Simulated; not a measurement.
# A series of single points on Mo

System: Mo (Fm-3m, 1 atom in the cell).
Method: DFT, revPBE, plane waves (420 eV) with PAW, scalar-relativistic, no spin polarisation.

The 7 runs differ only in the geometry, by an even scaling of the cell at fixed fractional positions.

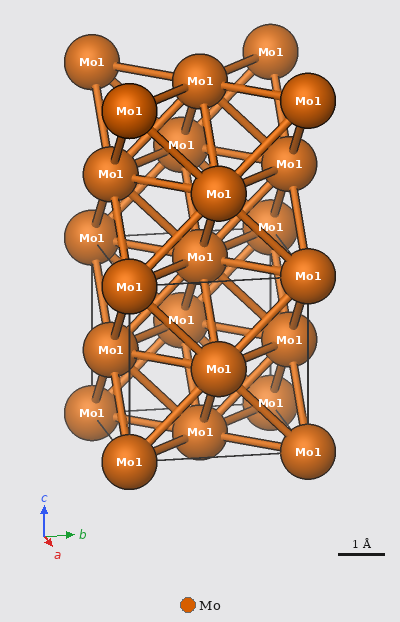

Figure 1. The structure of run 4 (ball-and-stick view of the cell 4 times as large as that of the calculation, set on its symmetry axes, repeated 1 × 1 × 2, seen slightly off an axis; atoms are numbered from 1 in the order of the input).

**Input of run 4**
```yaml
crystal:
  lattice:
    - [0.0, 2.008332944, 2.008332944]
    - [2.008332944, 0.0, 2.008332944]
    - [2.008332944, 2.008332944, 0.0]
  atoms:
    - { symbol: Mo, position: [0.0, 0.0, 0.0] }
hamiltonian:
  xc: revpbe
  pseudopotentials:
    kind: paw
    paw:
      Mo: "pseudopotentials/Mo.paw"
basis:
  ecutwfc: 420
  fft_grid_basis: typed
kpoints:
  mp_grid: { grid: [15, 15, 15], shift: [0, 0, 0] }
magnetization:
  spin_polarized: false
scf:
  occupations: { method: fermi_dirac, width: 0.1 }
  lower_state_search: "off"
output:
  stress: true
```

Run 5 differs from it as follows:
```diff
-    - [0.0, 2.008332944, 2.008332944]
-    - [2.008332944, 0.0, 2.008332944]
-    - [2.008332944, 2.008332944, 0.0]
+    - [0.0, 2.0347614082, 2.0347614082]
+    - [2.0347614082, 0.0, 2.0347614082]
+    - [2.0347614082, 2.0347614082, 0.0]
```

**Results, with one run withheld**

| run | volume per atom (Å³) | free energy per atom, from the lowest run given (meV) | pressure (GPa) |
| --- | --- | --- | --- |
| 1 | 14.257 | 212.34 | 38.51 |
| 2 | 14.905 | 88.62 | 23.17 |
| 3 | 15.553 | 21.22 | 10.58 |
| 4 | 16.201 | 0.00 | 0.26 |
| 5 | 16.849 | ? | ? |
| 6 | 17.497 | 63.83 | −14.99 |
| 7 | 18.145 | 136.06 | −20.53 |

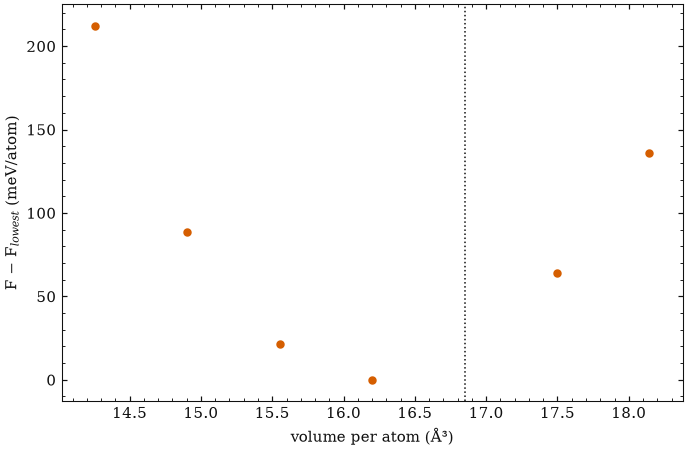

Figure 2. Free energy per atom of the runs given; the dotted line marks run 5.

Fit the runs given and predict run 5.

A cubic polynomial in V^(−2/3) (the Birch–Murnaghan form), fitted to the 6 runs given, misses them by at most 0.11 meV per atom. With x = V^(−2/3) − 0.15751 Å⁻², it reads F = 2.3261 + 3125.3 x + 1.0791e+06 x² + 1.6112e+05 x³ (meV per atom). At run 5 it gives 16.52 meV per atom, and the run itself gives 16.54. The slope of the fit gives a pressure −dF/dV of −8.12 GPa there, and the run prints −8.15 GPa. The fit has its minimum at 16.220 Å³ per atom, where V d²F/dV² gives 231 GPa: the bulk modulus at this level, since symmetry fixes the shape and the positions.

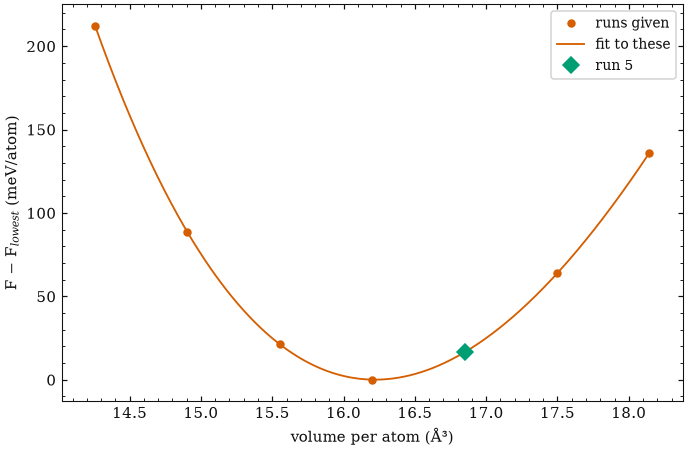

Figure 3. The fit and the withheld run.

**Output, shortened to warnings, some set-up lines, iterations and results (run 5)**
```
Basis set: ecut = 420 eV, 331 PW (Γ)
Symmetry: 48 space group operations
k-points: 120 of 3375
Initial density: superposition of atomic densities (neutral atoms: chi_scale 0, normalization atom), corrected by the library's trained network
[...]
SCF iter   1: F=—  HF=-4960.592065 eV  |F-HF|=—  |Δ(HF+E_count)|=         —  Δρ=4.27e-3  dr2=2.82e-3  ethr=1.77e-3  ⟨swp⟩=5.0  Hψ=7666  notcnv=0
SCF iter   2: F=—  HF=-4960.591229 eV  |F-HF|=—  |Δ(HF+E_count)|=   8.36e-4  Δρ=1.25e-3  dr2=7.30e-5  ethr=2.01e-5  ⟨swp⟩=2.3  Hψ=2743  notcnv=0
SCF iter   3: F=—  HF=-4960.591261 eV  |F-HF|=—  |Δ(HF+E_count)|=   3.19e-5  Δρ=5.51e-4  dr2=1.46e-5  ethr=5.21e-7  ⟨swp⟩=1.3  Hψ=1442  notcnv=0
SCF iter   4: F=-4960.591271 eV  HF=-4960.591271 eV  |F-HF|=3.08e-8  |Δ(HF+E_count)|=   9.62e-6  Δρ=2.95e-5  dr2=5.69e-8  ethr=1.05e-7  ⟨swp⟩=2.2  Hψ=1913  notcnv=0
SCF iter   5: F=-4960.591271 eV  HF=-4960.591271 eV  |F-HF|=1.37e-9  |Δ(HF+E_count)|=   5.48e-8  Δρ=4.69e-6  dr2=1.85e-9  ethr=4.06e-10  ⟨swp⟩=2.5  Hψ=2090  notcnv=0
SCF iter   6: F=-4960.591271 eV  HF=-4960.591271 eV  |F-HF|=0.00e0  |Δ(HF+E_count)|=  6.39e-10  Δρ=2.31e-7  dr2=1.54e-12  ethr=1.32e-11  ⟨swp⟩=1.0  Hψ=3972  notcnv=0
SCF 1 converged in 6 iterations: F = -4960.591271 eV  dr2 = 1.54e-12
SCF converged after 6 iterations
Free energy (F): -4960.591271 eV
Harris-Foulkes:  -4960.591271 eV  (|F-HF|=0.00e0)
Internal energy: -4960.545745 eV  (E = F + TS)
E sigma→0 (E₀):  -4960.568508 eV
Entropy (-TS):   -0.045526 eV (-45.526 meV/atom)
Fermi energy:    18.991482 eV
--- Per-component energies (eV) ---
  E_band       = -76.315205
  E_kinetic    = 438.758851
  E_local      = -839.492972  (includes V_loc(G=0)·N_el)
  E_nonlocal   = 142.242581
  E_hartree    = 276.552064
  E_xc         = -182.695986
  E_vxc        = -227.716513  (∫ρ·V_xc dr)
  E_paw        = -3205.978223  (= ΣΔE_a)
  E_vpaw       = -143.211306  (= ΣTr[D̂ρ^β])
  E_aug_tail   = 0.000045  (compensation charges beyond the density's cutoff)
  E_ewald      = -1589.866517
  E_core_change = -0.065588  (= ΣΔE_core)
  E_smearing   = -0.045526  (= −TS)
  E_closure    = -0.000000  (closes the sum)
  Σ components = -4960.591271   (vs F -4960.591271, Δ=0.00e0)
--- Stress (GPa, compression-positive) ---
       -8.152561       0.000000      -0.000000
        0.000000      -8.152561      -0.000000
       -0.000000      -0.000000      -8.152561
  P = ⅓ Tr σ = -8.1526 GPa (-81.526 kbar)
```

Timing: 7 timed runs behind this (revPBE equation of state) took 0.63 to 0.79 s of wall time each (median 0.65 s), on 2 threads (processor not recorded). The program was a development build.
